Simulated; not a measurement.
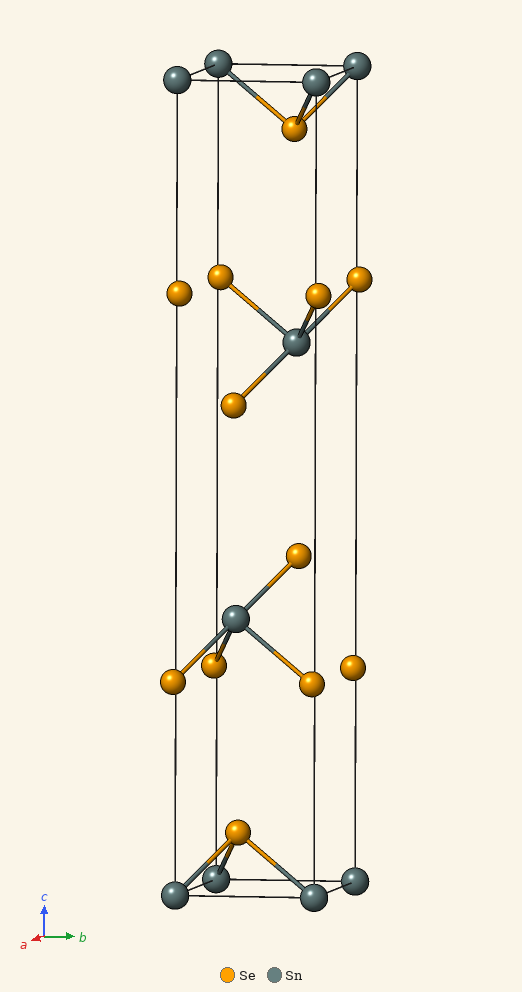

The image is a ball-and-stick drawing of a crystal, viewed slightly off an axis. The drawn cell (a repeat of the simulation cell) is drawn as a box. Cell: a = 3.87 Å, b = 3.87 Å, c = 22.21 Å, α = 92.26°, β = 90.53°, γ = 119.99°.

It goes back to a random cell made by a generator, so it need not be a real form of the compound. Earlier steps of the study, as a rule a relaxation of our own, may have changed the cell and positions, so they can lie some per cent off the listed ones. It went into a calculation with the program.

Q: Characterise what is shown.

A: The solid is SnSe2. Strictly the space group is P-1 (No. 2, within 0.01 Å). It is a distorted form of a rhombohedral (trigonal R) structure, space group R-3m (No. 166) within 0.60 Å: cadmium chloride (CdCl₂) type. One cell contains 3 Sn, 6 Se, 9 atoms in all. Each Se atom is coordinated by three Sn in a trigonal pyramidal arrangement at about 2.7 Å. About every Sn there are six Se in an octahedral arrangement at about 2.7 Å. The contacts within bonding distance build SnSe2 layers parallel to (001).

The numbers come from an electronic-structure code, DFT PBE, scalar-relativistic, plane waves, PAW, using plane-wave cutoff 420 eV, k-points about 0.24 Å⁻¹ apart, Gaussian smearing of 0.02 eV, no spin polarisation.

Q: Does it come out as a metal, or with a gap?

A: A semiconductor at this level, with a gap of 0.66 eV, indirect.

Q: How charged are the atoms, by the Bader scheme?

A: Sn +1.24 e; Se -0.62 e.

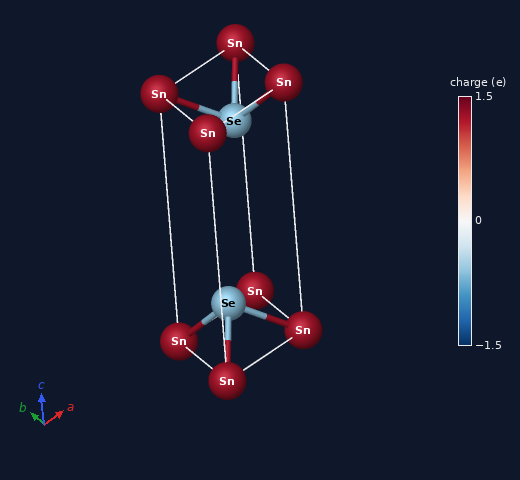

The atoms coloured by those charges. The run's cell of 3 atoms is drawn, so axes and origin can differ from the first picture.

Q: Is the structure relaxed at this level of theory?

A: Yes. All forces vanish to within 0.01 eV/Å. The pressure is 0.0 GPa, close to zero.

Timing: the PBE single point behind this (3 atoms in its input) took 41 s on one thread of AMD EPYC 9R45 (Zen 5), with a peak memory of 0.93 GiB. Command: `dft run input.yaml --threads 1 --pin off --max-ram 2560MiB --backend cpu --events-out ev --progress --plain --runs-dir out`. The host was shared with other jobs. The program was a development build.
